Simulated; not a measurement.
System: fluorite-type MgF2, space group Fm-3m, 3 atoms in the primitive cell; at the first point, cubic a = 4.999 Å, relaxed at zero pressure beforehand. The cell is squeezed uniformly and kept in this structure, whether or not it stays the stable one. PBE, all-electron LAPW, no spin polarisation, no spin-orbit coupling, 11×11×11 k mesh.

### How will the gap change from 0.1 GPa to 139 GPa?

The gap grows from 6.18 eV at 0.1 GPa to 10.13 eV at 139 GPa.

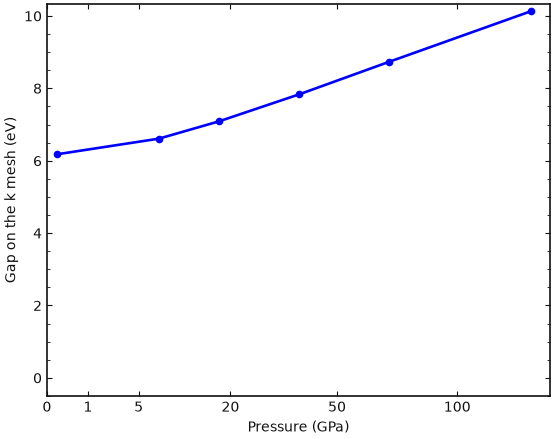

Smallest gap on the k mesh (the pressure axis goes as the square root).

```
pressure  gap (eV)  V/V0
 0.1 GPa      6.18  1.00
   7 GPa      6.61  0.94
  18 GPa      7.09  0.88
  38 GPa      7.83  0.80
  69 GPa      8.73  0.72
 139 GPa     10.13  0.62
```

LDA, GGA and most meta-GGA functionals understate gaps. The usual form of MgF2 is rutile. A mesh with an odd division misses points of the zone boundary, where band edges can lie.

Time and hardware: 6 timed runs behind this (inputs of 3 atoms) took 7.2 to 16 s of wall time each (median 10 s), on one thread of Intel Xeon Platinum 8488C (Sapphire Rapids). The hosts were shared with other jobs. The program was a development build.
